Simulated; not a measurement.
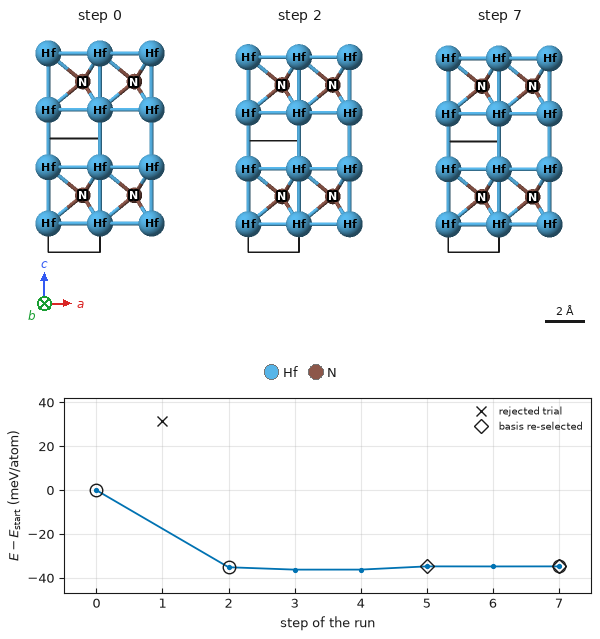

Frames of a relaxation of a crystal of Hf2N (a generated structure, set up in P-6m2), marked on the history of the run. The picture is a ball-and-stick view of the cell of the calculation, repeated 2 × 1 × 2 with one cell outlined, seen along the b axis.

The run lets cell and atoms move.

Level of theory: Kohn-Sham DFT of a periodic cell, LDA, built-in PAW.

Input file:
```yaml
crystal:
  lattice:
    - [3.08017, 0.0, 0.0]
    - [-1.54008, 2.6675, 0.0]
    - [0.0, 0.0, 5.8821]
  atoms:
    - { symbol: Hf, position: [0.0, 0.0, 0.74743] }
    - { symbol: Hf, position: [0.0, 0.0, 0.25257] }
    - { symbol: "N", position: [0.66667, 0.33333, 0.5] }
hamiltonian:
  xc: lda
  pseudopotentials: { kind: paw }
kpoints:
  mp_grid: { grid: [10, 10, 5] }
scf:
  occupations: { method: fermi_dirac, width: 0.05 }
output:
  forces: true
  stress: true
  eigenvalues: true
relax:
  f_tol: 0.01
  max_steps: 40
  cell: { stress_tol: 0.05 }
```

Launched with:
```bash
dft run input.yaml --threads 2 --pin off --max-ram 5632MiB --backend cpu --events-out ev --progress --plain --runs-dir out
```

**What happens along the run?**

The largest moves relative to the cell, 0.012 Å, are those of Hf atoms. N stays in place. Cell: a = b 3.080 → 3.018 Å (−2.0 %), c 5.882 → 5.726 Å (−2.6 %). Volume −6.5 %. Some distances before and after: Hf–Hf 2.971 → 2.870 Å, Hf–Hf 3.080 → 3.018 Å, Hf–Hf 2.911 → 2.857 Å, Hf–N 2.298 → 2.253 Å. The space group stays P-6m2 (No. 187). Over 4 accepted moves (7 points after the start) the energy falls by 34.7 meV per atom. Largest force component: 0.45 eV/Å at the start, 0.00018 eV/Å at the end. Pressure: −10.45 GPa at the start and 0.00 GPa at the end. The line search rejected the trial step at point 1 of the run, counted from 0. At 2 points the geometry stayed and the basis and grid were re-selected for the new cell (energy shift of 1.5 meV per atom at most each time). At step 1 the optimiser overshot: the energy rose above the start, and later steps came back. Energy changes below include the shifts from bases selected anew. From step 0 to 2: volume −5.6 %, energy −35.1 meV per atom. From step 2 to 7: volume −1.0 %, energy +0.4 meV per atom.

```json
{"step": "0", "E − E(0), meV/atom": "0.00", "largest force component, eV/Å": "0.4500", "pressure, GPa": "-10.45", "volume, Å³/atom": "16.110", "note": ""}
{"step": "1", "E − E(0), meV/atom": "31.35", "largest force component, eV/Å": "1.3197", "pressure, GPa": "12.87", "volume, Å³/atom": "13.876", "note": "rejected"}
{"step": "2", "E − E(0), meV/atom": "-35.10", "largest force component, eV/Å": "0.0819", "pressure, GPa": "-1.55", "volume, Å³/atom": "15.206", "note": ""}
{"step": "3", "E − E(0), meV/atom": "-36.20", "largest force component, eV/Å": "0.0057", "pressure, GPa": "0.18", "volume, Å³/atom": "15.055", "note": ""}
{"step": "4", "E − E(0), meV/atom": "-36.19", "largest force component, eV/Å": "0.0015", "pressure, GPa": "0.00", "volume, Å³/atom": "15.068", "note": ""}
{"step": "5", "E − E(0), meV/atom": "-34.72", "largest force component, eV/Å": "0.0005", "pressure, GPa": "-0.12", "volume, Å³/atom": "15.068", "note": "same geometry, new basis"}
{"step": "6", "E − E(0), meV/atom": "-34.74", "largest force component, eV/Å": "0.0001", "pressure, GPa": "0.00", "volume, Å³/atom": "15.057", "note": ""}
{"step": "7", "E − E(0), meV/atom": "-34.72", "largest force component, eV/Å": "0.0002", "pressure, GPa": "0.00", "volume, Å³/atom": "15.057", "note": "same geometry, new basis"}
```

The LDA cell relaxation behind this (3 atoms in its input) took 28 s on 2 threads of Arm Neoverse V2, with a peak memory of 0.34 GiB. The host was shared, and the program was a development build.
